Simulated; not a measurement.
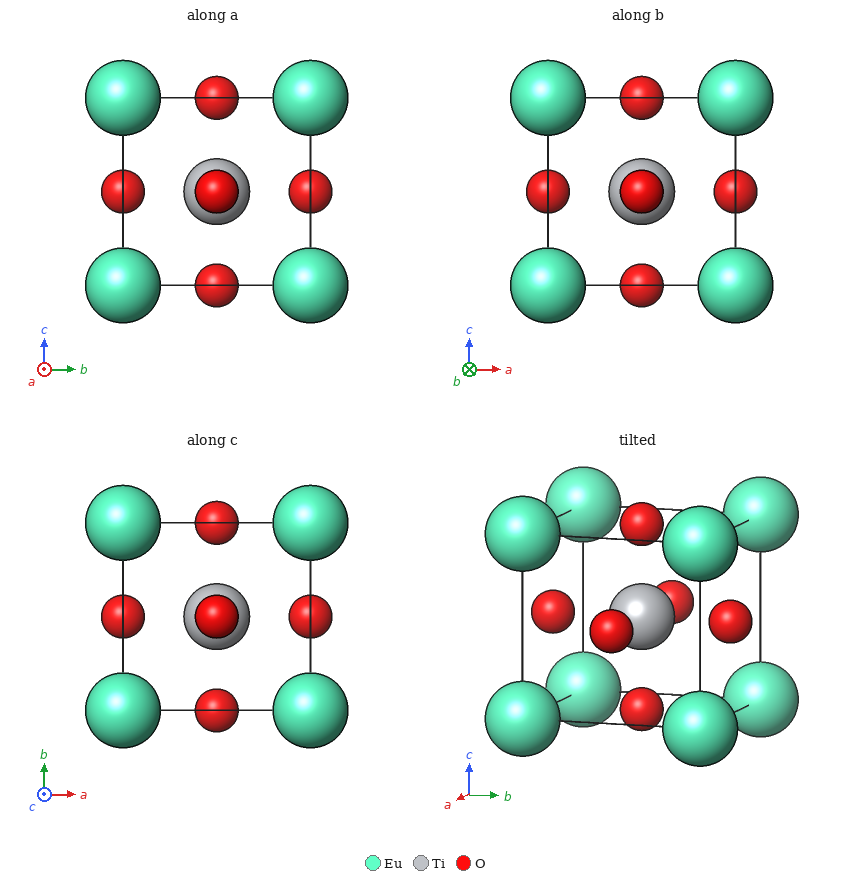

Shown here is a spheres-only view of the crystal, taken along the a axis, along the b axis, along the c axis and slightly off an axis. The conventional unit cell is drawn as a box.

Lattice parameters: a = 3.9487 Å, b = 3.9487 Å, c = 3.9487 Å, α = 90.000°, β = 90.000°, γ = 90.000°.

Question: Set out the cell and atoms as a CIF in P1 with every atom of the cell.

Answer:
```cif
data_structure
_symmetry_space_group_name_H-M 'P 1'
_symmetry_Int_Tables_number 1
_cell_length_a 3.9487
_cell_length_b 3.9487
_cell_length_c 3.9487
_cell_angle_alpha 90.000
_cell_angle_beta 90.000
_cell_angle_gamma 90.000
_cell_volume 61.57
loop_
_atom_site_label
_atom_site_type_symbol
_atom_site_fract_x
_atom_site_fract_y
_atom_site_fract_z
_atom_site_occupancy
Eu1 Eu 0.0000 0.0000 0.0000 1
Ti1 Ti 0.5000 0.5000 0.5000 1
O1 O 0.0000 0.5000 0.5000 1
O2 O 0.5000 0.5000 0.0000 1
O3 O 0.5000 0.0000 0.5000 1
```

Origin of the cell: a structure type filled with these elements by a generator (whether the compound takes this form wasn't checked). Earlier steps of the study, as a rule a relaxation of our own, may have changed the cell and positions, so they can lie some per cent off the listed ones. An electronic-structure calculation with the program was run on it.

The run behind this (5 atoms in its input, 2 SCF iterations) took 3.5 s of wall time on 8 threads of Arm Neoverse V1, with a peak memory of 0.53 GiB. Launch command: `dft run input.yaml --threads 8 --pin off --max-ram 14336MiB --backend cpu --events-out ev --progress --plain --runs-dir out`. The host was shared, and the program was a development build.
